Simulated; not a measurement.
# Calculations on ThSb2

## 1. Relaxation

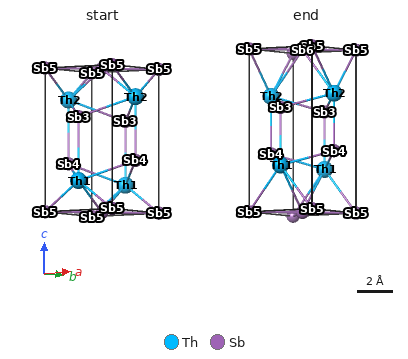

The structure of solid ThSb2 (built on the UAs2 type) (coarse preliminary run) before (left) and after (right) a relaxation, at one scale.

Style: ball-and-stick. Shown: the cell of the calculation, from a free direction.

The calculation used an electronic-structure code, DFT PBE, scalar-relativistic, plane waves, PAW.

Input
```yaml
crystal:
  lattice:
    - [4.7395397999, 0.0, 0.0]
    - [0.0, 4.7395397999, 0.0]
    - [0.0, 0.0, 8.3558893893]
  atoms:
    - { symbol: Th, position: [0.5, 0.0, 0.2058] }
    - { symbol: Th, position: [0.0, 0.5, 0.7942] }
    - { symbol: Sb, position: [0.5, 0.0, 0.6497] }
    - { symbol: Sb, position: [0.0, 0.5, 0.3503] }
    - { symbol: Sb, position: [0.0, 0.0, 0.0] }
    - { symbol: Sb, position: [0.5, 0.5, 0.0] }
basis:
  ecutwfc: 420
  ecutrho_ratio: 4
kpoints:
  mp_grid: { grid: [4, 4, 2] }
hamiltonian:
  xc: pbe
scf:
  occupations: { method: gaussian, width: 0.05 }
output:
  forces: true
  stress: true
  eigenvalues: true
relax:
  f_tol: 0.04
  max_steps: 40
  cell: { stress_tol: 0.4, fix: [volume] }
```

Run as
```bash
dft run input.yaml --threads 4 --pin off --max-ram 8192MiB --backend cpu --events-out ev --progress --plain --runs-dir out
```

**What changed between the two?**

The energy falls by 684 meV per atom in 6 accepted moves (7 points after the start). Largest force component: 4.8 eV/Å at the start, 0.014 eV/Å at the end. The pressure goes from 6.25 to −3.20 GPa. At 1 point the geometry stayed and the basis and grid were re-selected for the new cell (energy shift of 1.4 meV per atom at most each time). The largest moves relative to the cell, 0.68 Å, are those of Th1 and Th2. Th1 goes along +c. Largest moves by element: Th 0.68 Å, Sb 0.18 Å. The drawn cell changes at constant volume: a = b 4.740 → 4.453 Å (−6.1 %), c 8.356 → 9.468 Å (+13.3 %). Some distances before and after: Th1–Sb5 2.928 → 3.444 Å, Th1–Sb3 3.709 → 3.344 Å, Th1–Sb4 3.562 → 3.266 Å, Sb5–Sb6 3.351 → 3.148 Å. Bond angles that change, for instance: Th1–Sb4–Th1 140.4° → 149.1°, Th1–Sb4–Th2 109.8° → 105.4°, Th1–Sb4–Th1 83.4° → 85.9°. The space group stays P4/nmm (No. 129).

Limits of the set-up: the k-point mesh may be coarse for a cell with partly filled bands.

## 2. Relaxation

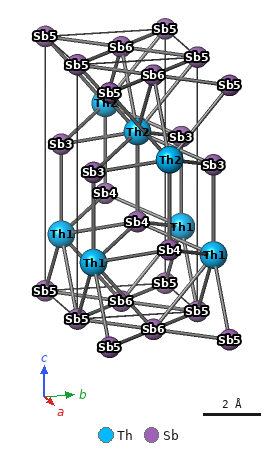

Solid ThSb2 (built on the UAs2 type), before the relaxation. A ball-and-stick model of the cell of the calculation, repeated 2 × 1 × 1 with one cell outlined, seen slightly off an axis.

All numbers below come from DFT PBE, scalar-relativistic, plane waves, PAW.

Input
```yaml
crystal:
  lattice:
    - [4.394604754, 0.0, 0.0]
    - [0.0, 4.394604754, 0.0]
    - [0.0, 0.0, 9.2563507358]
  atoms:
    - { symbol: Th, position: [0.5, 0.0, 0.2776065958] }
    - { symbol: Th, position: [0.0, 0.5, 0.7223934042] }
    - { symbol: Sb, position: [0.5, 0.0, 0.6319835786] }
    - { symbol: Sb, position: [0.0, 0.5, 0.3680164214] }
    - { symbol: Sb, position: [0.0, 0.0, 0.0] }
    - { symbol: Sb, position: [0.5, 0.5, 0.0] }
basis:
  ecutwfc: 420
  ecutrho_ratio: 4
kpoints:
  mp_grid: { grid: [6, 6, 4] }
hamiltonian:
  xc: pbe
scf:
  occupations: { method: gaussian, width: 0.05 }
output:
  forces: true
  stress: true
  eigenvalues: true
relax:
  f_tol: 0.01
  max_steps: 40
  cell: { stress_tol: 0.1, fix: [volume] }
```

Command:
```bash
dft run input.yaml --threads 4 --pin off --max-ram 8192MiB --backend cpu --events-out ev --progress --plain --runs-dir out
```

### Where does the relaxation end?

The energy falls by 1.0 meV per atom in 2 accepted moves (3 points after the start). Largest force component: 0.066 eV/Å at the start, 0.0054 eV/Å at the end. Pressure: 0.21 GPa at the start and 0.10 GPa at the end. The SCF was repeated once at an unchanged geometry on a basis and grid sized afresh for the cell, which shifted the energy by less than 0.05 meV per atom at most. The largest moves relative to the cell, 0.032 Å, are those of Sb3 and Sb4. Sb3 goes along +c. By element the largest moves are Sb 0.032 Å, Th 0.006 Å. The drawn cell changes at constant volume: a = b 4.395 → 4.421 Å (+0.6 %), c 9.256 → 9.146 Å (−1.2 %). Some distances before and after: Th1–Sb5 3.381 → 3.362 Å, Sb5–Sb6 3.107 → 3.126 Å, Th1–Sb4 3.218 → 3.227 Å. The space group stays P4/nmm (No. 129). Cost: 23 s on 4 threads of Arm Neoverse V1, on a shared host, peak memory 0.69 GiB.

History of the run:

```
step  E − E(0), meV/atom  largest force component, eV/Å  pressure, GPa                      note
   0                0.00                         0.0663           0.21                          
   1               -0.81                         0.0317           0.14                          
   2               -0.95                         0.0052           0.10                          
   3               -0.95                         0.0054           0.10  same geometry, new basis
```

Final geometry:

```
CELL_PARAMETERS angstrom
4.42114 0.00000 0.00000
0.00000 4.42114 0.00000
0.00000 0.00000 9.14558
ATOMIC_POSITIONS crystal
Th 0.50000 0.00000 0.27697
Th 0.00000 0.50000 0.72303
Sb 0.50000 0.00000 0.63553
Sb 0.00000 0.50000 0.36447
Sb 0.00000 0.00000 0.00000
Sb 0.50000 0.50000 0.00000
```

The end point in the same view:

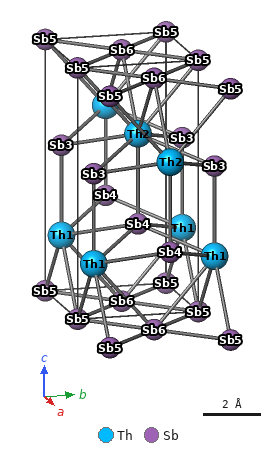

## 3. Distortion

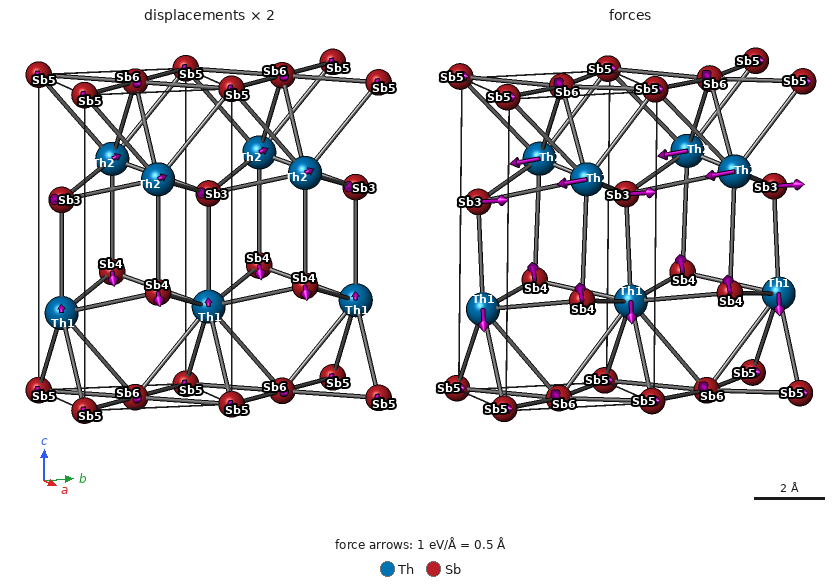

Left: a crystal of ThSb2 (built on the UAs2 type), with purple arrows for the displacements applied to it (without the part that the change of the cell carries along). Right: the displaced structure with the computed forces. Besides, the cell is strained by +1.7 % roughly along [2 1 0], +0.5 % along [2 −3 −1], −1.7 % along [0 1 −1] (volume +0.5 %). Style: ball-and-stick. Shown: the cell of the calculation, repeated 1 × 2 × 1 with one cell outlined, slightly off an axis.

Computed with DFT PBE, scalar-relativistic, plane waves, PAW. Set-up: plane-wave cutoff 420 eV; k-point mesh 6 × 6 × 4; occupations gaussian; smearing width 0.05 eV; no spin polarisation.

### Where do the forces point?

Atoms are displaced by up to 0.33 Å (root mean square over those that move 0.21 Å) relative to the cell: Sb3 0.33 Å along [−3 −1 0], Th2 0.15 Å roughly along [1 3 1]. No relaxation follows. Energy change: +146 meV per atom. Pressure: 0.1 GPa before, 2.3 GPa after. The principal stresses (compression positive) are 5.6 GPa along [2 2 −1], 2.4 GPa roughly along [2 −3 −1], −1.1 GPa along [2 0 1]. The largest force is 2.2 eV/Å, on Sb3, roughly along [3 2 0]. The forces mostly point back along the displacements (cosine −0.87). Some distances before and after: Sb–Th 3.227 → 2.899 to 3.686 Å, Sb–Sb 3.126 → 2.953 to 3.399 Å, Sb–Th 3.279 → 3.093 to 3.497 Å, Sb–Th 3.362 → 3.185 to 3.492 Å. The space group (tolerance 0.01 Å) goes from P4/nmm (No. 129) to P1 (No. 1).
